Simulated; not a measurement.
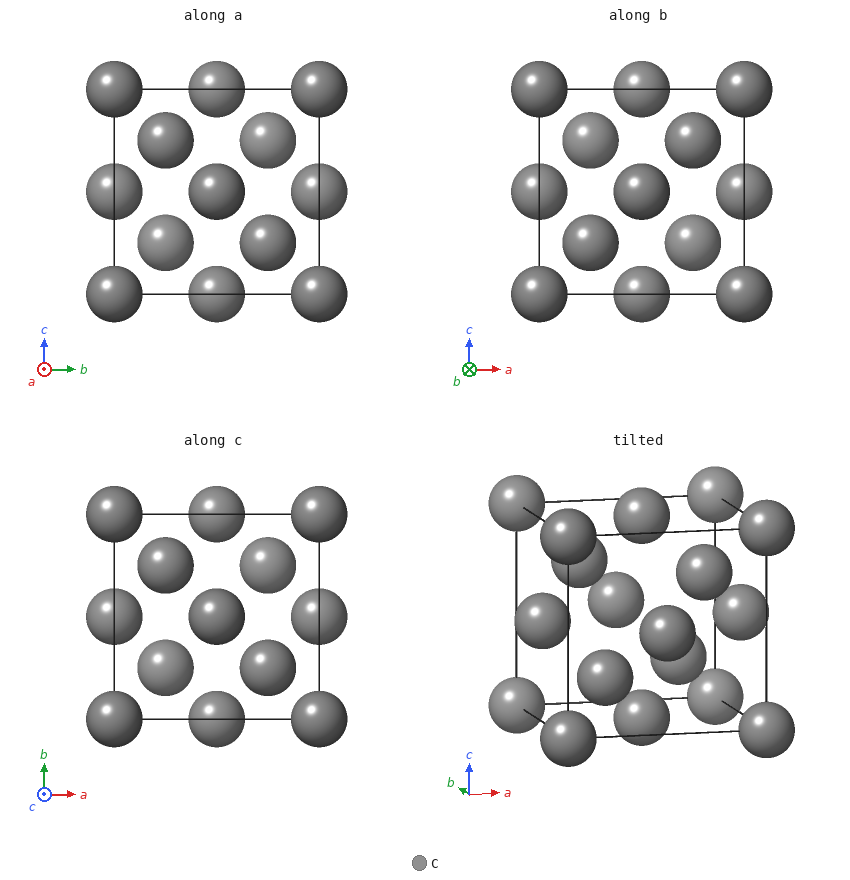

Drawn in the spheres-only manner and seen along the a axis, along the b axis, along the c axis and slightly off an axis. The wireframe shows the conventional unit cell.

Lattice parameters: a = 3.5602 Å, b = 3.5602 Å, c = 3.5602 Å, α = 90.000°, β = 90.000°, γ = 90.000°.

> Record the structure as a CIF in P1 with every atom of the cell.

```cif
data_structure
_symmetry_space_group_name_H-M 'P 1'
_symmetry_Int_Tables_number 1
_cell_length_a 3.5602
_cell_length_b 3.5602
_cell_length_c 3.5602
_cell_angle_alpha 90.000
_cell_angle_beta 90.000
_cell_angle_gamma 90.000
_cell_volume 45.13
loop_
_atom_site_label
_atom_site_type_symbol
_atom_site_fract_x
_atom_site_fract_y
_atom_site_fract_z
_atom_site_occupancy
C1 C 0.0000 0.0000 0.0000 1
C2 C 0.2500 0.7500 0.7500 1
C3 C 0.0000 0.5000 0.5000 1
C4 C 0.2500 0.2500 0.2500 1
C5 C 0.5000 0.0000 0.5000 1
C6 C 0.7500 0.7500 0.2500 1
C7 C 0.5000 0.5000 0.0000 1
C8 C 0.7500 0.2500 0.7500 1
```

The structure was taken from a structure type filled with this element by a generator (whether the element takes this form wasn't checked). Earlier steps of the study may have refined or changed the cell and positions. The program was used for an electronic-structure calculation on it.

At this level of theory the cell isn't at rest (stretched, at -6 GPa), so its distances can differ from those at equilibrium, the more so the softer the solid.

The HSE06 single point behind this (2 atoms in its input) took 11 s (wall time) on one NVIDIA H100 GPU, with 2 threads of AMD EPYC 7R13 (Zen 3). The host was shared with other jobs. The program was a development build.
